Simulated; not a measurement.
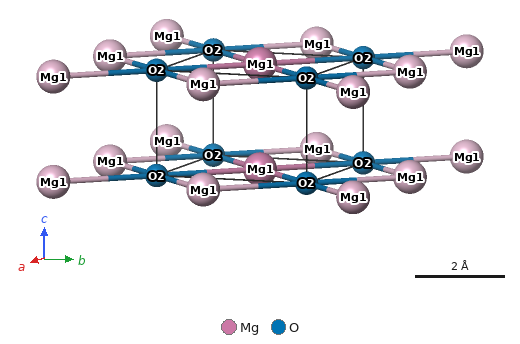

Figure 1. The input geometry of run 1 (ball-and-stick view of the cell of the calculation, seen slightly off an axis; neighbours outside the cell are drawn fainter; atoms are numbered from 1 in the order of the input).

**Two runs on MgO**

System: MgO (P4/mmm, 2 atoms in the cell).
Method of run 1: DFT PBE, scalar-relativistic, plane waves, PAW, spin-polarised.

The structure was made by a generator, so it may or may not be a known phase. Text and figures count atoms from 1; the logs count them from 0 in places.

**Input file, run 1**
```yaml
crystal:
  lattice:
    - [3.64161151, 0.0, 0.0]
    - [0.0, 3.64161151, 0.0]
    - [0.0, 0.0, 2.4136713]
  atoms:
    - { symbol: Mg, position: [0.5, 0.5, 0.0] }
    - { symbol: O, position: [0.0, 0.0, 0.0], spin: 1.0 }
basis:
  ecutwfc: 420
kpoints:
  mp_grid: { grid: [6, 6, 8] }
hamiltonian:
  xc: pbe
scf:
  occupations: { method: gaussian, width: 0.1 }
  lower_state_search: "off"
output:
  forces: true
  stress: true
  eigenvalues: true
  populations: true
magnetization:
  spin_polarized: true
```

Launched with:
```bash
dft run input.yaml --threads 1 --pin off --max-ram 2560MiB --backend cpu --events-out ev --progress --plain --runs-dir out
```

Hardware: 1 thread of Arm Neoverse V2, 24 GiB of memory available, shared host.

**Output, shortened to warnings, some set-up lines, iterations and results (run 1)**
```
Basis set: ecut = 420 eV, 617 PW (Γ), exchange–correlation on 50×50×36 points (8 copies of the dense FFT grid, shifted against one another)
Symmetry: 16 space group operations
k-points: 50 of 288
Initial density: superposition of atomic densities (chi_scale 0.1, normalization cell, long waves kept (reshape's long-wave potential 0.03 eV rms))
[...]
SCF iter   1: F=—  HF=-2489.771418 eV  |F-HF|=—  |Δ(HF+E_count)|=         —  Δρ=9.60e-2 (↑9.60e-2 ↓4.26e-2)  dr2=5.59e0  dr2_m=3.65e-1  M=0.240 μB ∫|m|=0.392 μB  β_m=0.30  …
SCF iter   2: F=—  HF=-2488.969272 eV  |F-HF|=—  |Δ(HF+E_count)|=   8.02e-1  Δρ=3.22e-2 (↑3.22e-2 ↓2.70e-2)  dr2=4.58e-1  dr2_m=1.29e-1  M=0.333 μB ∫|m|=0.448 μB  β_m=0.30  …
SCF iter   3: F=—  HF=-2488.913641 eV  |F-HF|=—  |Δ(HF+E_count)|=   5.56e-2  Δρ=2.02e-2 (↑1.79e-2 ↓2.02e-2)  dr2=1.07e-1  dr2_m=7.33e-2  M=0.343 μB ∫|m|=0.437 μB  β_m=0.30  …
SCF iter   4: F=—  HF=-2488.924670 eV  |F-HF|=—  |Δ(HF+E_count)|=   1.10e-2  Δρ=1.31e-2 (↑1.31e-2 ↓1.15e-2)  dr2=4.31e-3  dr2_m=4.22e-2  M=0.356 μB ∫|m|=0.436 μB  β_m=0.30  …
SCF iter   5: F=—  HF=-2488.935573 eV  |F-HF|=—  |Δ(HF+E_count)|=   1.09e-2  Δρ=1.03e-2 (↑1.03e-2 ↓8.78e-3)  dr2=9.56e-4  dr2_m=2.63e-2  M=0.341 μB ∫|m|=0.414 μB  β_m=0.30  …
[... 10 lines ...]
SCF iter  16: F=—  HF=-2488.956082 eV  |F-HF|=—  |Δ(HF+E_count)|=   4.97e-7  Δρ=3.49e-5 (↑3.49e-5 ↓1.16e-5)  dr2=1.59e-7  dr2_m=1.00e-7  M=0.182 μB ∫|m|=0.241 μB  β_m=0.95  …
SCF iter  17: F=-2488.956082 eV  HF=-2488.956082 eV  |F-HF|=1.18e-8  |Δ(HF+E_count)|=   3.22e-7  Δρ=7.23e-6 (↑7.01e-6 ↓7.23e-6)  dr2=3.54e-8  dr2_m=5.79e-9  M=0.182 μB …
SCF iter  18: F=-2488.956082 eV  HF=-2488.956082 eV  |F-HF|=1.95e-8  |Δ(HF+E_count)|=   2.27e-8  Δρ=1.18e-5 (↑1.18e-5 ↓4.18e-6)  dr2=3.26e-8  dr2_m=1.07e-8  M=0.182 μB …
SCF iter  19: F=-2488.956082 eV  HF=-2488.956082 eV  |F-HF|=4.50e-11  |Δ(HF+E_count)|=   1.13e-8  Δρ=4.28e-7 (↑4.28e-7 ↓2.61e-7)  dr2=1.87e-11  dr2_m=3.38e-11  M=0.182 μB …
SCF 1 converged in 19 iterations: F = -2488.956082 eV  dr2 = 1.87e-11
SCF converged after 19 iterations
Magnetization: 0.1823 μB (8.0911 up, 7.9089 down)
Absolute magnetization: 0.2400 μB (∫|ρ↑−ρ↓|, with the PAW one-centre terms)
Spin contamination: 0.0224 ħ² per cell (⟨S²⟩ above its minimum at these occupations)
Per-site moments (μB) at R_I (Å): [(-0.005991422269182416, 0.99563941125), (0.20515900531824968, 0.99563941125)]
Free energy (F): -2488.956082 eV
Harris-Foulkes:  -2488.956082 eV  (|F-HF|=4.50e-11)
Internal energy: -2488.951912 eV  (E = F + TS)
E sigma→0 (E₀):  -2488.953997 eV
Entropy (-TS):   -0.004170 eV (-2.085 meV/atom)
Fermi energy:    4.870486 eV
--- Per-component energies (eV) ---
  E_band       = -387.284543
  E_kinetic    = 243.323718
  E_local      = -1933.327107  (includes V_loc(G=0)·N_el)
  E_nonlocal   = 144.257163
  E_hartree    = 675.342247
  E_xc         = -100.525633
  E_vxc        = -128.486421  (∫ρ·V_xc dr)
  E_paw        = -449.780542  (= ΣΔE_a)
  E_vpaw       = -63.738580  (= ΣTr[D̂ρ^β])
  E_aug_tail   = 0.002247  (compensation charges beyond the density's cutoff)
  E_ewald      = -1068.244006
  E_smearing   = -0.004170  (= −TS)
  E_closure    = 0.000000  (closes the sum)
  Σ components = -2488.956082   (vs F -2488.956082, Δ=0.00e0)
--- Forces (eV/Å), atoms counted from 1 ---
  atom   1  Mg     0.00000000     0.00000000     0.00000000
  atom   2  O     -0.00000000    -0.00000000     0.00000000
  max |Σ_I F_I| component: 1.74e-29 eV/Å
--- Stress (GPa, compression-positive) ---
      -31.725986       0.000000       0.000000
        0.000000     -31.725986       0.000000
        0.000000       0.000000      34.148280
  P = ⅓ Tr σ = -9.7679 GPa (-97.679 kbar)
--- Löwdin populations: 2 sites ---
  site symbol       q [e]    m [muB]
     0     Mg      8.8810    -0.0136
     1      O      6.9321     0.2074
  spilling = 0.011679 (of n_electrons = 16.000000)
```

For run 2 the input was changed thus:
```diff
-    - { symbol: O, position: [0.0, 0.0, 0.0], spin: 1.0 }
+    - { symbol: O, position: [0.0, 0.0, 0.0] }
-  populations: true
-magnetization:
-  spin_polarized: true
```

Predict how the results change.

With the same functional and potentials, run 2 lies 2.5 meV per atom higher. The pressure goes from −9.77 to −10.10 GPa. The SCF takes 6 iterations against 19. The two runs start from different initial densities, which also moves the count.

**Output, shortened to warnings, some set-up lines, iterations and results (run 2)**
```
Basis set: ecut = 420 eV, 617 PW (Γ), exchange–correlation on 50×50×36 points (8 copies of the dense FFT grid, shifted against one another)
Symmetry: 16 space group operations
k-points: 50 of 288
Initial density: superposition of atomic densities (neutral atoms: chi_scale 0, normalization atom), corrected by the library's trained network
[...]
SCF iter   1: F=—  HF=-2488.951119 eV  |F-HF|=—  |Δ(HF+E_count)|=         —  Δρ=1.54e-3  dr2=4.49e-4  ethr=1.77e-3  ⟨swp⟩=5.4  Hψ=3497  notcnv=0
SCF iter   2: F=—  HF=-2488.951262 eV  |F-HF|=—  |Δ(HF+E_count)|=   1.43e-4  Δρ=2.00e-3  dr2=1.75e-3  ethr=2.80e-6  ⟨swp⟩=2.0  Hψ=1319  notcnv=0
SCF iter   3: F=—  HF=-2488.951216 eV  |F-HF|=—  |Δ(HF+E_count)|=   4.68e-5  Δρ=7.93e-4  dr2=2.72e-4  ethr=2.80e-6  ⟨swp⟩=1.2  Hψ=616  notcnv=0
SCF iter   4: F=—  HF=-2488.951256 eV  |F-HF|=—  |Δ(HF+E_count)|=   4.02e-5  Δρ=1.80e-4  dr2=1.24e-5  ethr=1.70e-6  ⟨swp⟩=1.8  Hψ=684  notcnv=0
SCF iter   5: F=—  HF=-2488.951177 eV  |F-HF|=—  |Δ(HF+E_count)|=   7.90e-5  Δρ=3.93e-5  dr2=4.77e-7  ethr=7.75e-8  ⟨swp⟩=2.0  Hψ=793  notcnv=0
SCF iter   6: F=-2488.951177 eV  HF=-2488.951177 eV  |F-HF|=4.02e-8  |Δ(HF+E_count)|=   3.74e-8  Δρ=1.15e-5  dr2=4.98e-8  ethr=6.25e-10  ⟨swp⟩=5.7  Hψ=2749  notcnv=0
SCF 1 converged in 6 iterations: F = -2488.951177 eV  dr2 = 4.98e-8
SCF converged after 6 iterations
Free energy (F): -2488.951177 eV
Harris-Foulkes:  -2488.951177 eV  (|F-HF|=4.02e-8)
Internal energy: -2488.946648 eV  (E = F + TS)
E sigma→0 (E₀):  -2488.948913 eV
Entropy (-TS):   -0.004528 eV (-2.264 meV/atom)
Fermi energy:    4.872240 eV
--- Per-component energies (eV) ---
  E_band       = -387.465017
  E_kinetic    = 243.311763
  E_local      = -1933.071794  (includes V_loc(G=0)·N_el)
  E_nonlocal   = 144.172869
  E_hartree    = 675.163029
  E_xc         = -100.525947
  E_vxc        = -128.488136  (∫ρ·V_xc dr)
  E_paw        = -449.754807  (= ΣΔE_a)
  E_vpaw       = -63.715341  (= ΣTr[D̂ρ^β])
  E_aug_tail   = 0.002246  (compensation charges beyond the density's cutoff)
  E_ewald      = -1068.244006
  E_smearing   = -0.004528  (= −TS)
  E_closure    = -0.000000  (closes the sum)
  Σ components = -2488.951177   (vs F -2488.951177, Δ=0.00e0)
--- Forces (eV/Å), atoms counted from 1 ---
  atom   1  Mg     0.00000000     0.00000000     0.00000000
  atom   2  O     -0.00000000    -0.00000000     0.00000000
  max |Σ_I F_I| component: 1.38e-30 eV/Å
--- Stress (GPa, compression-positive) ---
      -32.944907       0.000000       0.000000
        0.000000     -32.944907       0.000000
        0.000000       0.000000      35.575221
  P = ⅓ Tr σ = -10.1049 GPa (-101.049 kbar)
```

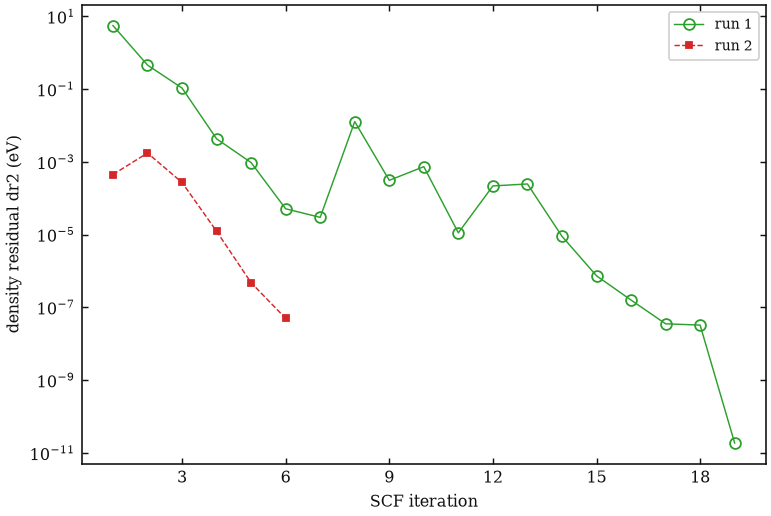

Figure 2. Convergence of the two runs: density residual dr2 against the SCF iteration. Run 1 takes 19 iterations in all, and run 2 takes 6.

**The two runs side by side**

| quantity | run 1 | run 2 |
| --- | --- | --- |
| outcome | converged | converged |
| free energy per atom (eV) | −1244.4780 | −1244.4756 |
| energy per atom, smearing taken to zero (eV) | −1244.4770 | −1244.4745 |
| gap on the mesh (eV) | 0.00 | 0.00 |
| net moment of the cell (μB) | 0.18 | – |
| absolute moment of the cell (μB) | 0.24 | – |
| pressure (GPa) | −9.77 | −10.10 |
| largest force (eV/Å) | 0.000 | 0.000 |
| SCF iterations | 19 | 6 |
| irreducible k-points | 50 | 50 |
| plane waves at Γ | 617 | 617 |
| wall time (shared host) | 4.9 s | 1.1 s |
